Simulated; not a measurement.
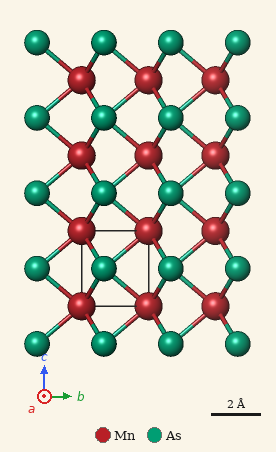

Starting structure of crystalline MnAs (built on the tungsten carbide_187 type) (coarse preliminary run). The picture is a ball-and-stick view of the cell of the calculation, repeated 1 × 2 × 3 with one cell outlined, seen along the a axis.

Case: tungsten carbide type (P-6m2, No. 187).

All numbers below come from DFT PBE, scalar-relativistic, plane waves, PAW.

Input
```yaml
crystal:
  lattice:
    - [3.1854175034, 0.0, 0.0]
    - [-1.5927087517, 2.7586524796, 0.0]
    - [0.0, 0.0, 3.106892486]
  atoms:
    - { symbol: Mn, position: [0.0, 0.0, 0.0], spin: 2.0 }
    - { symbol: As, position: [0.6666666667, 0.3333333333, 0.5] }
basis:
  ecutwfc: 420
kpoints:
  mp_grid: { grid: [6, 6, 6] }
hamiltonian:
  xc: pbe
scf:
  occupations: { method: gaussian, width: 0.1 }
  lower_state_search: "off"
output:
  forces: true
  stress: true
  eigenvalues: true
  populations: true
magnetization:
  spin_polarized: true
relax:
  adjacent_minimum: "off"
  f_tol: 0.04
  max_steps: 70
  cell: { stress_tol: 0.4 }
```

Launched with:
```bash
dft run input.yaml --threads 1 --pin off --max-ram 2560MiB --backend cpu --events-out ev --progress --plain --runs-dir out
```

> Predict the outcome.

The energy falls by 29.2 meV per atom in 6 accepted moves (9 points after the start). All forces vanish by symmetry, so only the cell relaxes. Pressure: 9.18 GPa at the start and 0.02 GPa at the end. The line search rejected the trial steps at points 4, 7 of the run, counted from 0. The SCF was repeated once at an unchanged geometry on a basis and grid sized afresh for the cell, which shifted the energy by 0.3 meV per atom at most. The atoms keep their places relative to the cell (all moves are under 0.005 Å). Cell: a = b 3.185 → 3.220 Å (+1.1 %), c 3.107 → 3.244 Å (+4.4 %). Volume +6.7 %. Among the contacts that change: Mn1–As2 2.407 → 2.467 Å. The space group stays P-6m2 (No. 187).

History of the run:

```csv
step,"E − E(0), meV/atom","pressure, GPa","volume, Å³/atom",note
0,0.00,9.18,13.651,
1,-22.04,3.12,14.253,
2,-25.36,0.54,14.572,
3,-25.78,0.21,14.634,
4,-21.66,-3.83,15.013,rejected
5,-28.05,1.58,14.380,
6,-28.82,-0.15,14.591,
7,-28.17,-0.37,14.552,rejected
8,-28.86,0.00,14.562,
9,-29.17,0.02,14.562,"same geometry, new basis"
```

The structure at the end:

```
Mn As
1.0
     3.21955    0.00000    0.00000
    -1.60977    2.78821    0.00000
     0.00000    0.00000    3.24441
Mn As
1 1
Cartesian
  0.0000 0.0000 0.0000
  1.6098 0.9294 1.6222
```

The end point in the same view:

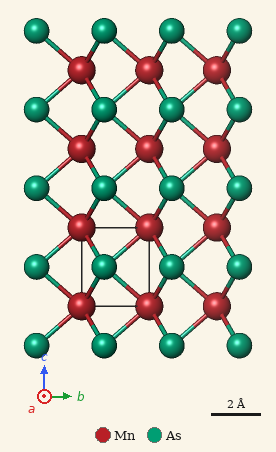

Cost: the PBE cell relaxation behind this (2 atoms in its input) needed 41 s on one thread of Arm Neoverse V2, with a peak memory of 0.32 GiB. The host was shared with other jobs. The program was a development build.
